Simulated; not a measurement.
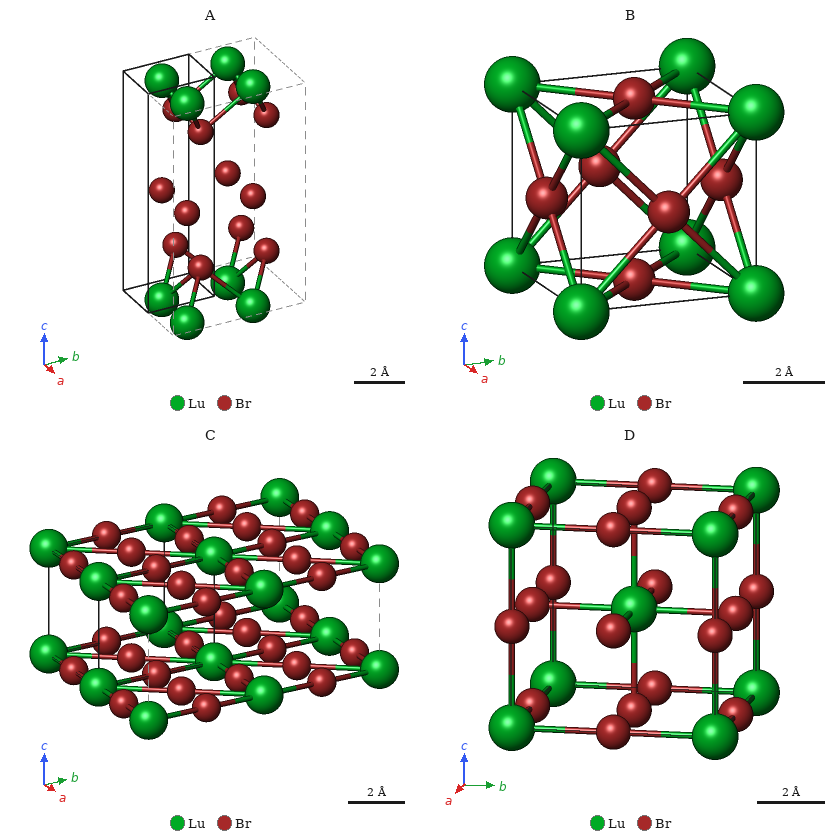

Four structures of LuBr₃, each relaxed to rest (conventional cells in solid outline, small ones repeated, each panel with its own scale). Method: DFT PBE, scalar-relativistic, plane waves, PAW, without spin polarisation.

### What are the structures shown?

A: 4 atoms a cell on a primitive hexagonal lattice, P-6m2; B: Cu₃Au (L1₂) type, Pm-3m; C: 4 atoms a cell on a primitive hexagonal lattice, P6/mmm; D: 8 atoms a cell on a body-centred cubic lattice, Im-3m.

### Which of these is lowest in energy, and how far above it do the others lie?

A, then B (+239 meV/atom), D (+416 meV/atom) and C (+545 meV/atom), energies at zero smearing.

### Collect the results in a table.

| panel | structure | E − E(lowest) (meV/atom) | volume (Å³/atom) | gap (eV) |
| --- | --- | --- | --- | --- |
| A | P-6m2 | 0 | 29.4 | metal |
| B | Pm-3m | 239 | 25.7 | metal |
| D | Im-3m | 416 | 30.6 | metal |
| C | P6/mmm | 545 | 32.2 | metal |

Some of these may be structure types tried for this composition rather than known phases, and the most stable form need not be among them. Gaps are taken on the k-mesh, the band path or extra points of each run.

Timing: 4 timed runs behind this (PBE cell relaxation; inputs of 4 atoms) took 37 s to 2 min of wall time each, on one thread of AMD EPYC 9R45 (Zen 5) or Arm Neoverse V2. Launch command: `dft run input.yaml --threads 1 --pin off --max-ram 2560MiB --backend cpu --events-out ev --progress --plain --runs-dir out`. The hosts were shared, and the program was a development build.
